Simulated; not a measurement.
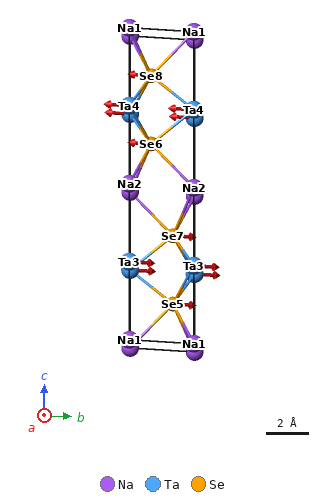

One vibrational mode of solid NaTaSe₂ (a generated structure) at the zone centre. The red arrows give the relative displacements of the atoms. The picture is a ball-and-stick view of the cell of the calculation, seen from a free direction.

The calculation used DFT PBE, scalar-relativistic, plane waves, PAW.

Input
```yaml
crystal:
  lattice:
    - [3.5513429211, 0.0, 0.0]
    - [-1.7756714606, 3.0755531872, 0.0]
    - [0.0, 0.0, 15.0722242475]
  atoms:
    - { symbol: Na, position: [0.0, 0.0, 0.0] }
    - { symbol: Na, position: [0.0, 0.0, 0.5] }
    - { symbol: Ta, position: [0.0, 0.0, 0.25] }
    - { symbol: Ta, position: [0.0, 0.0, 0.75] }
    - { symbol: Se, position: [0.3333333333, 0.6666666667, 0.140606432] }
    - { symbol: Se, position: [0.6666666667, 0.3333333333, 0.640606432] }
    - { symbol: Se, position: [0.3333333333, 0.6666666667, 0.359393568] }
    - { symbol: Se, position: [0.6666666667, 0.3333333333, 0.859393568] }
basis:
  ecutwfc: 420
kpoints:
  mp_grid: { grid: [12, 12, 4] }
hamiltonian:
  xc: pbe
scf:
  occupations: { method: fixed }
output:
  eigenvalues: true
phonons:
  method: dfpt
  dielectric: true
  rigid_motions: translations
  eigenvectors: true
  qmesh: [2, 2, 1]
  temperatures: { t_max: 1000, t_step: 100 }
  qpath:
    path:
      - [[0.0, 0.0, 0.0], [0.5, 0.0, 0.0], [0.33333333, 0.33333333, 0.0], [0.0, 0.0, 0.0], [0.0, 0.0, 0.5], [0.5, 0.0, 0.5], [0.33333333, 0.33333333, 0.5], [0.0, 0.0, 0.5]]
      - [[0.5, 0.0, 0.5], [0.5, 0.0, 0.0]]
      - [[0.33333333, 0.33333333, 0.5], [0.33333333, 0.33333333, 0.0]]
    npoints: 8
```

Run as
```bash
dft run input.yaml --threads 4 --pin off --max-ram 8192MiB --backend cpu --events-out ev --progress --plain --runs-dir out
```

Frequencies are those without the non-analytic (LO–TO) term.

> Describe the mode and give its frequency.

This is the E₂g mode (doubly degenerate; one member of the set is drawn) at 32 cm⁻¹, the lowest optical level, Raman-active by symmetry. The Na atoms stay at rest; atoms of one kind move against one another, with no net shift of any sublattice; the kinetic energy is shared as Ta 56 %, Se 44 %.

The PBE phonon run behind this needed 18 min of wall time on 4 threads of Intel Xeon Platinum 8259CL (Skylake/Cascade Lake), with a peak memory of 5.7 GiB. The host was shared, so the time is rough. The program was a development build.
